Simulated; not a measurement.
ThGe2, as given below.

```xyz
3
Lattice="4.4303 0.0000 0.0000 -2.2151 3.8367 0.0000 0.0000 0.0000 4.7969" Properties=species:S:1:pos:R:3 pbc="T T T"
Th    0.0000    0.0000    0.0000
Ge    0.0000    2.5578    2.3985
Ge    2.2151    1.2789    2.3985
```

Basis of the simulation: the input geometry of an electronic-structure calculation (not necessarily at equilibrium); the starting structure was generated, so it need not be a known form of this composition.

Q: Predict the first 3 clear peaks of the neutron G(r) with σ = 0.10 Å, and name the atom pairs.

A: 1. 2.56 Å: Ge–Ge at 2.56 Å
2. 3.51 Å: Th–Ge at 3.51 Å
3. 4.43 Å: Ge–Ge at 4.43 Å; Th–Th at 4.43 Å

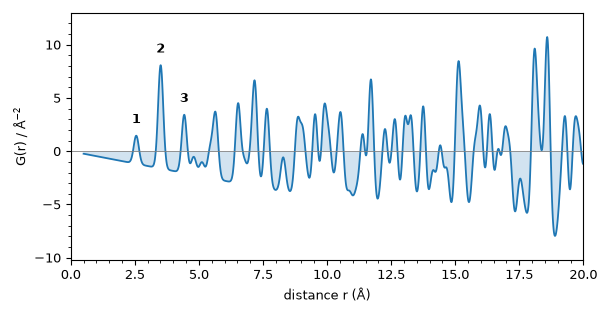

Computed neutron G(r), with each pair weighted by the product of the tabulated coherent neutron scattering lengths (natural isotope mix where the element has one) and a uniform peak width σ = 0.10 Å.

Time and hardware: a run of the PBE single point behind this (3 atoms in its input) took 7.3 s of wall time on 2 threads (processor not recorded). The program was a development build.
